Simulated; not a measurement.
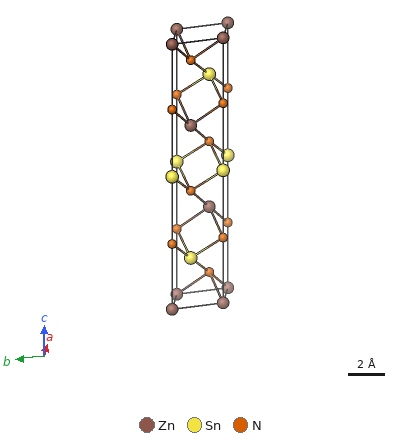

Fig. 1: The structure (ball-and-stick view of the cell 3 times as large as that of the calculation, set on its symmetry axes, seen at an oblique angle). An atom can appear more than once, as a periodic image.

ZnSnN2: Wannier-function calculation

The run: Wannier-function calculation of ZnSnN2 (R-3m, 4 atoms in the cell). Method and program: maximally localised Wannier functions of PBE bands, plane waves, PAW, no spin polarisation.

The structure was built on a prototype by a generator; it need not be a known phase. The geometry comes from this level: r2SCAN. It belongs to a series of runs on one base structure; here: anion s p.

## The input
```yaml
crystal:
  lattice:
    - [1.5836871722, 0.9143422152, 5.1498174729]
    - [-1.5836871722, 0.9143422152, 5.1498174729]
    - [0.0, -1.8286844304, 5.1498174729]
  atoms:
    - { symbol: Zn, position: [1.0, 0.0, 0.0] }
    - { symbol: Sn, position: [0.5, 0.5, 0.5] }
    - { symbol: "N", position: [0.2464698153, 0.2464698153, 0.2464698153] }
    - { symbol: "N", position: [0.7535301847, 0.7535301847, 0.7535301847] }
kpoints:
  mp_grid: { grid: [8, 8, 8] }
  band_path:
    path:
      - [[0.0, 0.0, 0.0], [0.5, 0.5, 0.5], [0.8123176937707, 0.1876823062293, 0.5]]
      - [[0.5, -0.1876823062293, 0.1876823062293], [0.5, -1.036272267785e-16, -1.809580362447e-16], [0.0, 0.0, 0.0], [0.3438411531146, -0.3438411531146, -5.061781491664e-19]]
      - [[0.6561588468854, 4.117785824092e-17, 0.3438411531146], [0.5, 1.753852014675e-16, 0.5], [0.0, 0.0, 0.0]]
    npoints: 10
hamiltonian:
  xc: pbe
scf:
  occupations: { method: fixed }
  n_extra_bands: 6
output:
  forces: false
  stress: false
  eigenvalues: true
  wannier:
    kmesh: [4, 4, 4]
    projections: [{ species: "N", l: s, shell: 2 }, { species: "N", l: p, shell: 2 }]
    minimise: true
    write_hr: true
    conv_tol: 1.0e-08
    max_iter: 3000
  write_density: true
  write_potential: true
  elf: true
  volumetric_format: npy
```

## File wannier.win
```
! dft wannier90 interface
! projections by site (counted from 0) and shell: 2 2S, 3 2S, 2 2P, 3 2P
! states of the run's bands (counted from 1): 6-7, combinations of 8-18
! their least projectability: 0.6469
num_bands = 8
num_wann  = 8
num_iter  = 2000
conv_tol = 1e-8
conv_window = 5
guiding_centres = true
ws_search_size = 3 2 2
write_hr = true

begin unit_cell_cart
Ang
       1.5836871722157382       0.9143422151909137             5.1498174729
      -1.5836871722157382       0.9143422151909137             5.1498174729
                      0.0      -1.8286844303818275             5.1498174729
end unit_cell_cart

begin atoms_frac
Zn                       1.0                      0.0                      0.0
Sn                       0.5                      0.5                      0.5
N               0.2464698153             0.2464698153             0.2464698153
N               0.7535301847             0.7535301847             0.7535301847
end atoms_frac

mp_grid = 4 4 4
```

Command:
```bash
dft run input.yaml --threads 4 --pin off --max-ram 3686MiB --backend cpu --events-out ev --progress --plain --runs-dir out
```

## Log
```
basis.fft_grid_basis auto: the FFT boxes are laid along the combinations [[1, -1, 0], [0, 1, 0], [0, -1, 1]] of the cell's own vectors, 3.167, 5.465 and 3.167 Å long. The dense box has 24×40×24 points. Along the cell's own vectors, as sized, it would have 40×40×40, 2.78 times as many. Of the 12 symmetry operations that the crystal satisfies within crystal.symmetry.tolerance (time reversal apart; of a slab, those that keep its plane) the dense box along the cell's own vectors carries 12, and the one as laid loses 8 of those. basis.fft_grid_basis: typed keeps the cell's own vectors: state it where this run's energies or levels are differenced outside the engine with another run's, or held beside a run that keeps those vectors. Those combinations have planes normal to reciprocal vector 3, as the cell's own vectors have. Each planar average written beside output.write_density, output.write_potential has a row for each plane of the box: 24. The volumetric files lie along those combinations, not along the cell's own vectors: a cube or XSF file states them, and fields.json those of NumPy files.
scf.n_extra_bands = 6 over 18 filled bands (N_el = 36.0): the run solves 24 bands
Engine: dft, aarch64-unknown-linux-gnu
Pseudopotentials: kind: paw
Pseudopotential: Zn, paw, valence charge 12, recommended cutoff 420 eV (normal), Zn.paw
Pseudopotential: Sn, paw, valence charge 14, recommended cutoff 420 eV (normal), Sn.paw
Pseudopotential: N, paw, valence charge 5, recommended cutoff 420 eV (normal), N.paw
Functional definition: PBE
  parameter kappa = 0.804
  parameter beta = 0.06672455060314922
  exchange = pbe_x(kappa = kappa, mu = beta*pi^2/3)
  correlation = pbe_c(beta = beta)
Crystal: 4 atoms, lattice volume = 44.743 Å³
Basis set: ecut = 420 eV, 857 PW (Γ), FFT grids on a1−a2, a2, −a2+a3
Bands: 24, of which v1, the nominal top of the filled ones, is band 18 counted from 1 (17 counted from 0)
Symmetry: 12 space group operations
Space group: R-3m (ITA 166), of the structure as read, at distance tolerance 3.6e-5 Å
k-points: 65 of 512
Non-local potential: Zn, projectors of the file, l = 0: 2, l = 1: 2, l = 2: 3, l = 3: 1
Non-local potential: Sn, projectors of the file, l = 0: 2, l = 1: 2, l = 2: 2, l = 3: 2
Non-local potential: N, projectors of the file, l = 0: 2, l = 1: 2, l = 2: 1
PAW form: soft (Blöchl's): semilocal exchange-correlation on the pseudo side does not see the compensation charge
PAW one-centre angular grid: Zn, 590 points (default); XC on 64 Gauss nodes
PAW one-centre angular grid: Sn, 590 points (default); XC on 64 Gauss nodes
PAW one-centre angular grid: N, 110 points (default); XC on 64 Gauss nodes
Initial density: superposition of atomic densities (neutral atoms: chi_scale 0, normalization atom), corrected by the library's trained network
Initial wavefunctions: pseudopotential atomic-orbital guess
Functional: x = pbe(κ = 0.804, μ = 0.2195149727645171), c = pbe(β = 0.06672455060314922)
SCF iter   1: F=—  HF=-10109.860073 eV  |F-HF|=—  |Δ(HF+E_count)|=         —  Δρ=1.88e-3  dr2=8.18e-4  ethr=1.77e-3  ⟨swp⟩=5.0  Hψ=6372  notcnv=0  defer=258
preconditioner: auto → none  [insulator: Δε(μ)=0.768 eV  Ē_g=17.018 eV  n_scr=16 (ndim 8)  ℏωp=33.3 eV  f_vac=0.000  ε∞_Penn≈4.8]
SCF iter   2: F=—  HF=-10109.859781 eV  |F-HF|=—  |Δ(HF+E_count)|=   2.92e-4  Δρ=8.31e-4  dr2=1.88e-4  ethr=2.27e-6  ⟨swp⟩=2.0  Hψ=3380  notcnv=0  defer=260
SCF iter   3: F=—  HF=-10109.859801 eV  |F-HF|=—  |Δ(HF+E_count)|=   2.01e-5  Δρ=3.72e-4  dr2=2.83e-5  ethr=5.22e-7  ⟨swp⟩=2.0  Hψ=2480  notcnv=0  defer=249
SCF iter   4: F=—  HF=-10109.859833 eV  |F-HF|=—  |Δ(HF+E_count)|=   3.13e-5  Δρ=2.77e-4  dr2=1.77e-5  ethr=7.87e-8  ⟨swp⟩=2.0  Hψ=2617  notcnv=0  defer=121
SCF iter   5: F=—  HF=-10109.859831 eV  |F-HF|=—  |Δ(HF+E_count)|=   1.42e-6  Δρ=8.00e-5  dr2=1.57e-6  ethr=4.91e-8  ⟨swp⟩=2.0  Hψ=2115  notcnv=0  defer=118
SCF iter   6: F=—  HF=-10109.859831 eV  |F-HF|=—  |Δ(HF+E_count)|=   5.41e-7  Δρ=3.74e-5  dr2=3.73e-7  ethr=4.37e-9  ⟨swp⟩=2.8  Hψ=2485  notcnv=0  defer=118
SCF iter   7: F=-10109.859830 eV  HF=-10109.859830 eV  |F-HF|=5.77e-8  |Δ(HF+E_count)|=   1.11e-7  Δρ=7.98e-6  dr2=5.85e-8  ethr=2.78e-10  ⟨swp⟩=8.3  Hψ=6781  notcnv=0
SCF 1 converged in 7 iterations: F = -10109.859830 eV  dr2 = 5.85e-8
  greatest PAW one-centre occupation: 0.995 electrons in one spin orbital (limit 2), on the Sn atom at site 1 (counted from 0), in its partial waves of l = 2
NSCF: frozen V_eff on 73 k-points
NSCF: frozen V_eff on 16 k-points
the Wannier pass solved 16 of the 64 points of its mesh, and has the states at the others by symmetry: states obtained by the crystal's operations at points that were solved too leave a residual of 2.43e-13 eV (read by the count's bands and the next), within 8.33e-6 eV
SCF converged after 7 iterations
Free energy (F): -10109.859830 eV
Harris-Foulkes:  -10109.859830 eV  (|F-HF|=5.77e-8)
Internal energy: -10109.859830 eV  (E = F + TS)
E sigma→0 (E₀):  -10109.859830 eV
Fermi energy:    12.922866 eV
--- Per-component energies (eV) ---
  E_band       = 102.638481
  E_kinetic    = 581.160666
  E_local      = -2315.738267  (includes V_loc(G=0)·N_el)
  E_nonlocal   = 680.893155
  E_hartree    = 1133.358868
  E_xc         = -637.864776
  E_vxc        = -299.147356  (∫ρ·V_xc dr)
  E_paw        = -6231.674211  (= ΣΔE_a)
  E_vpaw       = -811.241219  (= ΣTr[D̂ρ^β])
  E_aug_tail   = -0.000149  (compensation charges beyond the density's cutoff)
  E_ewald      = -3319.995117
  E_smearing   = -0.000000  (= −TS)
  E_closure    = -0.000000  (closes the sum)
  Σ components = -10109.859830   (vs F -10109.859830, Δ=0.00e0)
--- Band table (eV; the first three rows and the last of 65) ---
  k-point 0: bands = ["-8.1152", "-8.1152", "-8.1113", "-7.9203", "-7.9203", "-3.7158", "-0.9242", "5.2169", "6.9595", "6.9595", "7.2657", "7.2657", "7.5287", "11.9423", "11.9423", "12.1259", "12.7578", "12.7578", "13.6821", "16.4100", "21.1187", "21.2735", "21.2735", "26.3322"]
  k-point 1: bands = ["-8.1524", "-8.0773", "-8.0757", "-7.9607", "-7.9266", "-3.4741", "-0.7368", "5.4507", "6.9079", "6.9873", "7.2274", "7.2522", "7.5567", "10.5854", "11.3753", "11.7957", "12.2616", "12.5176", "15.1431", "17.4227", "19.3650", "21.7949", "22.2254", "24.0163"]
  k-point 2: bands = ["-8.2597", "-8.0484", "-7.9921", "-7.9844", "-7.9284", "-2.7675", "-0.2943", "5.8733", "6.8716", "6.9829", "7.0910", "7.2954", "7.7500", "8.7933", "9.4998", "11.3919", "12.0830", "12.1289", "16.8759", "17.3127", "19.7598", "21.6106", "22.4492", "22.6653"]
  k-point 64: bands = ["-8.1150", "-8.1150", "-8.1097", "-7.9199", "-7.9199", "-3.2733", "-1.8116", "6.7032", "6.9419", "6.9419", "7.2610", "7.2610", "8.0057", "9.0541", "12.3019", "12.3019", "12.3483", "12.3483", "16.1170", "16.7534", "20.6965", "22.4220", "22.4220", "22.6441"]
Wannier search: line search 1 of at most 3000: gauge-dependent spread (as the search counts it) 2.9100416 Å², largest recent change 2.8e-1 Å² and fall left 1.3e-3 Å² against conv_tol 1.0e-8 Å², 0 stops escaped
```

## File rho_z.tsv
```
# z_ang	rho[e/angstrom^3]
# format = dft-planar-average/11
# lattice	1.583687172	0.914342215	5.149817473
# lattice	-1.583687172	0.914342215	5.149817473
# lattice	0.000000000	-1.828684430	5.149817473
# sites	4
# site	30	1.583687172	0.914342215	5.149817473
# site	50	0.000000000	0.000000000	7.724726209
# site	7	0.000000000	0.000000000	3.807823684
# site	7	0.000000000	0.000000000	11.641628735
0.000000	1.217623e0
0.227703	1.124278e0
0.455405	9.170306e-1
0.683108	7.268338e-1
0.910810	6.179996e-1
1.138513	5.814852e-1
1.366215	5.914913e-1
1.593918	6.341102e-1
1.821620	7.042093e-1
2.049323	7.947766e-1
2.277025	8.903850e-1
2.504728	9.661298e-1
2.732431	9.953725e-1
2.960133	9.661298e-1
3.187836	8.903850e-1
3.415538	7.947766e-1
3.643241	7.042093e-1
3.870943	6.341102e-1
4.098646	5.914913e-1
4.326348	5.814852e-1
4.554051	6.179996e-1
4.781753	7.268338e-1
5.009456	9.170306e-1
5.237159	1.124278e0
```

## File v_z.tsv
```
# z_ang	v_es[eV]	v_tot[eV]
# format = dft-planar-average/11
# xc	pbe
# density_cutoff_ev	1680
# datasets	Zn=:simpson_from_first_knot:soft	Sn=:simpson_from_first_knot:soft	N=:simpson_from_first_knot:soft
# lattice	1.583687172	0.914342215	5.149817473
# lattice	-1.583687172	0.914342215	5.149817473
# lattice	0.000000000	-1.828684430	5.149817473
# sites	4
# site	30	1.583687172	0.914342215	5.149817473
# site	50	0.000000000	0.000000000	7.724726209
# site	7	0.000000000	0.000000000	3.807823684
# site	7	0.000000000	0.000000000	11.641628735
0.000000	7.690531e0	-4.568427e0
0.227703	7.430632e0	-4.809559e0
0.455405	6.795045e0	-5.380839e0
0.683108	6.000072e0	-6.052854e0
0.910810	5.234102e0	-6.663690e0
1.138513	4.786987e0	-7.001099e0
1.366215	4.934183e0	-6.869131e0
1.593918	5.775500e0	-6.201833e0
1.821620	7.162925e0	-5.100071e0
2.049323	8.778705e0	-3.792989e0
2.277025	1.032642e1	-2.512808e0
2.504728	1.154601e1	-1.471348e0
2.732431	1.203248e1	-1.045308e0
2.960133	1.154601e1	-1.471348e0
3.187836	1.032642e1	-2.512808e0
3.415538	8.778705e0	-3.792989e0
3.643241	7.162925e0	-5.100071e0
3.870943	5.775500e0	-6.201833e0
4.098646	4.934183e0	-6.869131e0
4.326348	4.786987e0	-7.001099e0
4.554051	5.234102e0	-6.663690e0
4.781753	6.000072e0	-6.052854e0
5.009456	6.795045e0	-5.380839e0
5.237159	7.430632e0	-4.809559e0
```

## File wannier.spreads.toml
```
omega_i_ang2 = 13.46705916591715
omega_d_ang2 = 0.017090853768126416
omega_od_ang2 = 1.5767350638709066
omega_total_ang2 = 15.060885083556183
least_projectability = 0.6469401750006716
b_vectors_match_mmn = true
n_iter = 36
converged = true
rejected_fitted_steps = 1

[[wannier]]
r = [-0.00000007403852401678998, -0.000000027470346052592486, 11.245025338841206]
spread = 1.8673345120472078

[[wannier]]
r = [0.00000026191687768207154, 0.0000000012953777716009278, 4.204427055577559]
spread = 1.8673346193284743

[[wannier]]
r = [-0.3927889701047068, -0.2267764908255184, 3.598367300034579]
spread = 1.8877023595881344

[[wannier]]
r = [-0.3927887051270961, 0.22677675392302002, 11.851085380879109]
spread = 1.8877024188637108

[[wannier]]
r = [0.00000022734569525858456, 0.45355334732642133, 3.5983671785373263]
spread = 1.8877026792454998

[[wannier]]
r = [0.3927887767756516, 0.22677657100163945, 11.851085155717119]
spread = 1.887702781971882

[[wannier]]
r = [0.000000010091504000362751, -0.45355330699188867, 11.851085238769508]
spread = 1.887702833331332

[[wannier]]
r = [0.3927884983390369, -0.22677685320872892, 3.598367028798013]
spread = 1.8877028791806794

[[curvature_check]]
after_line_search = 20
omega_tilde_before_ang2 = 1.8595741615635264
krylov_steps = 40
lowest_ritz_value_ang2 = -0.5791694363392169
residual_ang2 = 9.25597138416548e-18
settled = true
first_negative_step = 3
curvature_along_ang2 = -0.5766053110051641
angle_rad = 0.6266653936033998
omega_tilde_after_ang2 = 1.7426229213461515
outcome = "escaped"

[[curvature_check]]
after_line_search = 36
omega_tilde_before_ang2 = 1.593825917639033
krylov_steps = 50
lowest_ritz_value_ang2 = 0.30203207624245426
residual_ang2 = 2.5630046409784136e-9
settled = true
outcome = "no-negative-curvature"
```

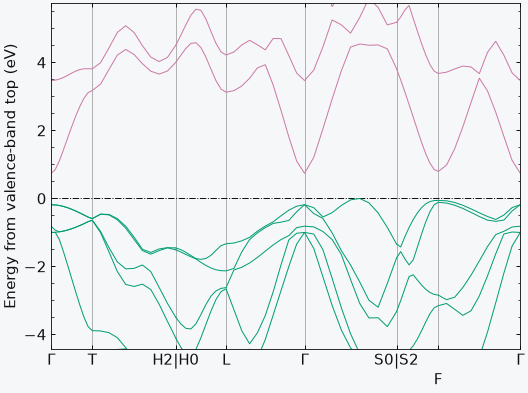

Fig. 2: Band structure along Γ–T–H2|H0–L–Γ–S0|S2–F–Γ, with energies from the valence-band top. There is a gap of 0.74 eV on this path, indirect, from between Γ and S0 to Γ.

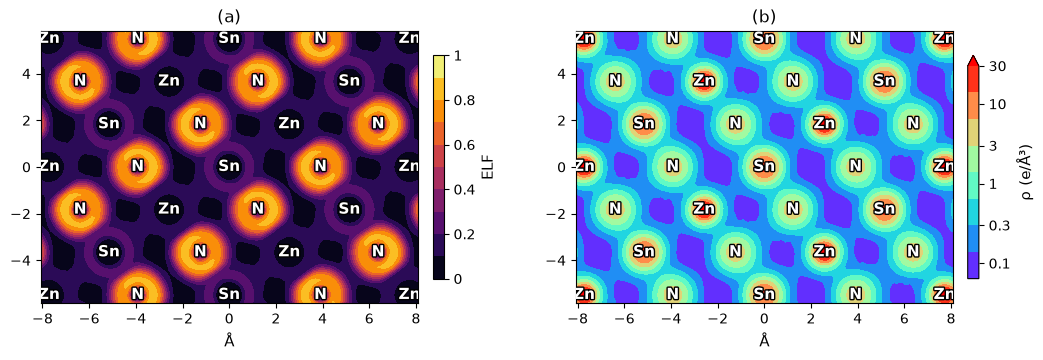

Fig. 3: (a) electron localisation function; (b) valence pseudo-density on the (110) plane of the conventional cell. The section cuts through Zn, Sn and N sites. Sn–N (2.21 Å): ρ is about 0.56 e/Å³ halfway; the ELF is about 0.30 at the midpoint. Zn–N (2.27 Å): ρ is about 0.35 e/Å³ halfway; the ELF peaks at about 0.80 in the valence shell of N, 0.7 Å from its nucleus, and drops to about 0.15 between the two atoms (a largely ionic contact). Away from the nuclei the density in this plane falls to 0.06 e/Å³ at its lowest. The fields are those of the smooth PAW valence density.

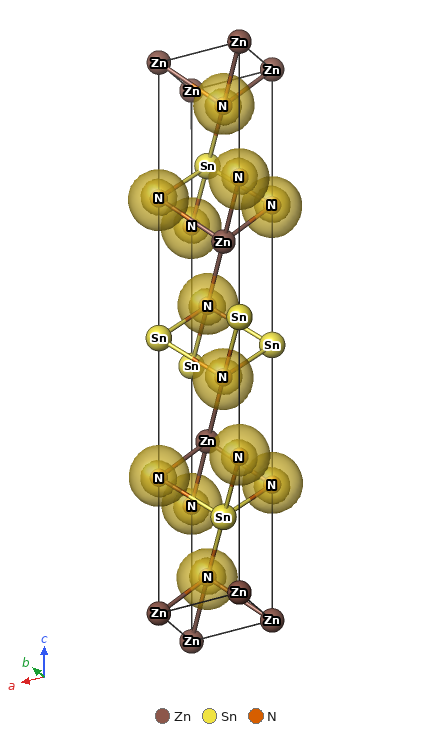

Fig. 4: Isosurface of the electron localisation function at 0.75 (yellow), seen at an oblique angle. Core shells and regions of very low density are left out. Sticks mark near contacts. The outline is the cell set on symmetry axes. Values along some short contacts: Sn–N (2.21 Å): the ELF is about 0.30 at the midpoint.

## Summary

- outcome: converged
- space group (tolerance 0.01 Å): R-3m (166)
- electrons treated: 36
- free energy: −10109.8598 eV
- total spread of the Wannier functions: 15.061 Å²
- Fermi energy: 12.923 eV
- gap on the k-point mesh: 0.76 eV
- hardware: 4 threads of Arm Neoverse V1, 24 GiB of memory available, shared host
- wall time: 2 s (CPU time 7.3 s)
- peak memory: 0.37 GiB
